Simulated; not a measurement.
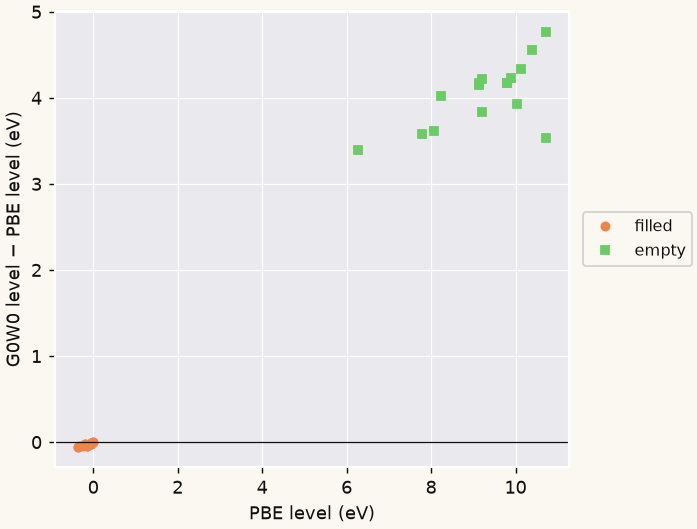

Change of each level from PBE to G0W0 against its PBE energy, both sets counted from their own valence top.

System: rocksalt KF, space group Fm-3m (No. 225), 2 atoms in the primitive cell, relaxed with r2SCAN; cubic a = 5.318 Å. Starting point: PBE, built-in PAW set, no spin polarisation, no spin-orbit coupling, 4×4×4 k mesh, 420 eV cutoff, fixed occupations. Many-body step: G0W0 with empty bands 112, screening cutoff 120 eV and frequency treatment contour deformation.

### By how much does the gap open?

Over the k points that were corrected, the smallest gap goes from 6.26 eV in PBE (direct at Γ) to 9.65 eV in G0W0 (direct at Γ), a change of +3.39 eV (+54 %).

### What are the quasiparticle weights at the band edges?

The quasiparticle weight (renormalisation factor) lies between 0.79 and 0.89 for the top filled and first empty levels.

### Is the correction a rigid shift of the empty levels?

Counted from the valence top, the lowest empty level moves by +3.39 eV at Γ, +4.02 eV at X and +4.17 eV at L; over the 8 points that were corrected the shifts run from +3.39 to +4.17 eV: a spread of 0.78 eV on a mean of 3.87 eV, so one scissor shift doesn't describe this level.

```
k point  PBE direct gap (eV)  G0W0 direct gap (eV)
      Γ                 6.26                  9.65
      X                 8.28                 12.32
      L                 9.50                 13.72
```

The k mesh is coarse (spacing up to 0.51 Å⁻¹), so the values aren't converged. Bands, cutoffs and mesh are finite, so these values aren't at the basis limit.

Cost: the run behind this (2 atoms in its input) needed 4.4 s of wall time on 2 threads of Arm Neoverse V2, with a peak memory of 0.28 GiB. The command was `dft run input.yaml --threads 2 --pin off --max-ram 2211MiB --backend cpu --events-out ev --progress --plain --runs-dir out`. The host was shared, so the time is rough. The program was a development build.
